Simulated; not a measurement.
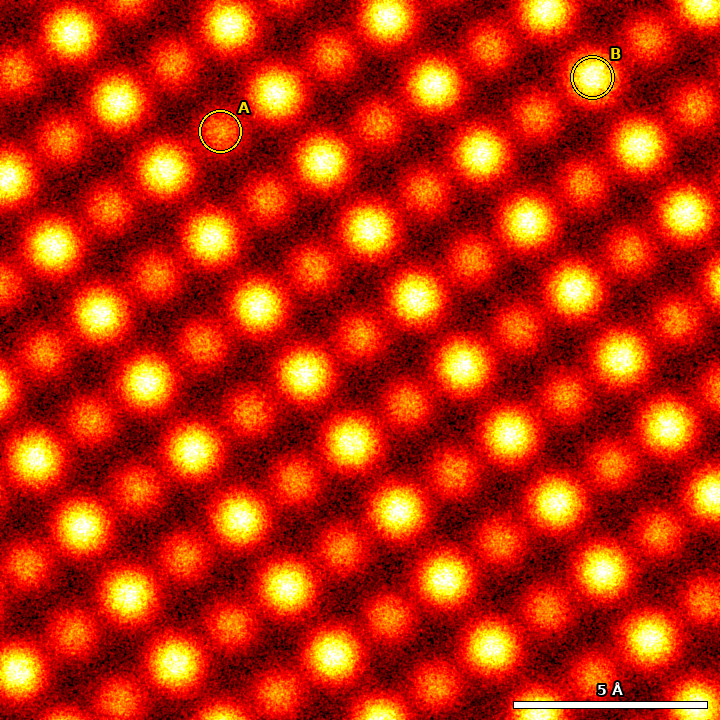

Dark-field STEM-like image of LaSe (Fm-3m, No. 225) along [211]. The image is simulated as a sum over atoms of Z^1.6, blurred by a 0.98 Å probe (no channelling). The probe carries 25 % of its weight in a tail 2.5 times as wide. The display is stretched by a gamma of 0.65; percentages refer to the linear signal. Shot noise was added. Atomic positions: the geometry relaxed with DFT, PAW plane waves, r2scan; the starting structure was generated, so it need not be a known form of this composition.

```
La Se
1.0
     6.10719    0.00000    0.00000
     0.00000    6.10719    0.00000
     0.00000    0.00000    6.10719
La Se
4 4
Direct
  0.00000 0.00000 0.00000
  0.00000 0.50000 0.50000
  0.50000 0.00000 0.50000
  0.50000 0.50000 0.00000
  0.50000 0.00000 0.00000
  0.50000 0.50000 0.50000
  0.00000 0.00000 0.50000
  0.00000 0.50000 0.00000
```

**Name the elements in each circled column.**

A: Se (1 Se per 7.48 Å along the beam; about 40 % of the brightest peak). B: La (1 La per 7.48 Å along the beam; the brightest kind). Brightness is counted from the darkest point of the image.

Timing: the run behind this (2 atoms in its input) needed 15 s (wall time) on 2 threads of Intel Xeon 6975P-C (Granite Rapids), with a peak memory of 0.59 GiB. Command: `dft run input.yaml --threads 2 --pin off --max-ram 3584MiB --backend cpu --events-out ev --progress --plain --runs-dir out`. The host was shared with other jobs. The program was a development build.
